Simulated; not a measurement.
System: zincblende NaF, space group F-43m, 2 atoms in the primitive cell, relaxed with r2SCAN; cubic a = 5.063 Å. Starting point: HSE06, built-in PAW set, no spin polarisation, no spin-orbit coupling, 4×4×4 k mesh, 420 eV cutoff, fixed occupations. Many-body step: G0W0 with empty bands 122, screening cutoff 140 eV and frequency treatment contour deformation.

In HSE06 the smallest gap over these k points is 7.67 eV, with direct gaps of 7.67 eV at Γ, 12.09 eV at L and 12.18 eV at X.

### What does G0W0 give?

Over the k points that were corrected, the smallest gap goes from 7.67 eV in HSE06 (direct at Γ) to 10.74 eV in G0W0 (direct at Γ), a change of +3.07 eV (+40 %). Counted from the valence top, the lowest empty level moves by +3.07 eV at Γ, +3.27 eV at L and +2.97 eV at X; over the 8 points that were corrected the shifts run from +2.97 to +3.27 eV: a spread of 0.30 eV on a mean of 3.15 eV, so one scissor shift describes this level only roughly. The quasiparticle weight (renormalisation factor) lies between 0.83 and 0.93 for the top filled and first empty levels.

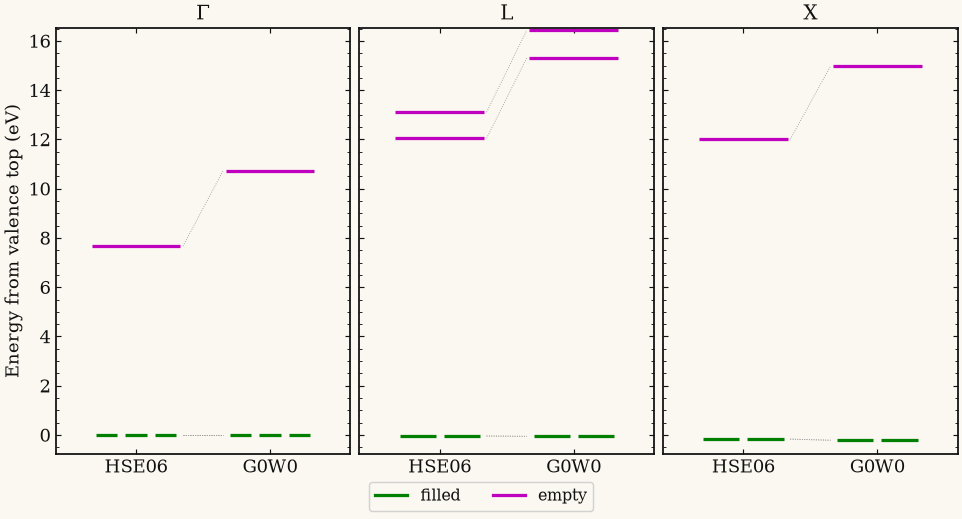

Levels at Γ, L and X in HSE06 and in G0W0, each set counted from its own valence top. Degenerate partners of corrected states are drawn at the same energy.

| k point | HSE06 direct gap (eV) | G0W0 direct gap (eV) |
| --- | --- | --- |
| Γ | 7.67 | 10.74 |
| L | 12.09 | 15.38 |
| X | 12.18 | 15.19 |

The k mesh is coarse (spacing up to 0.54 Å⁻¹), so the values aren't converged, least of all with exact exchange. The PAW data sets were made with another functional. The usual form of NaF is rocksalt. Bands, cutoffs and mesh are finite, so these values aren't at the basis limit.

Time and hardware: the run behind this (2 atoms in its input) needed 23 s of wall time on 2 threads of AMD EPYC 7R43 (Zen 3). Launch command: `dft run input.yaml --threads 2 --pin off --max-ram 3686MiB --backend cpu --events-out ev --progress --plain --runs-dir out`. The host was shared, and the program was a development build.
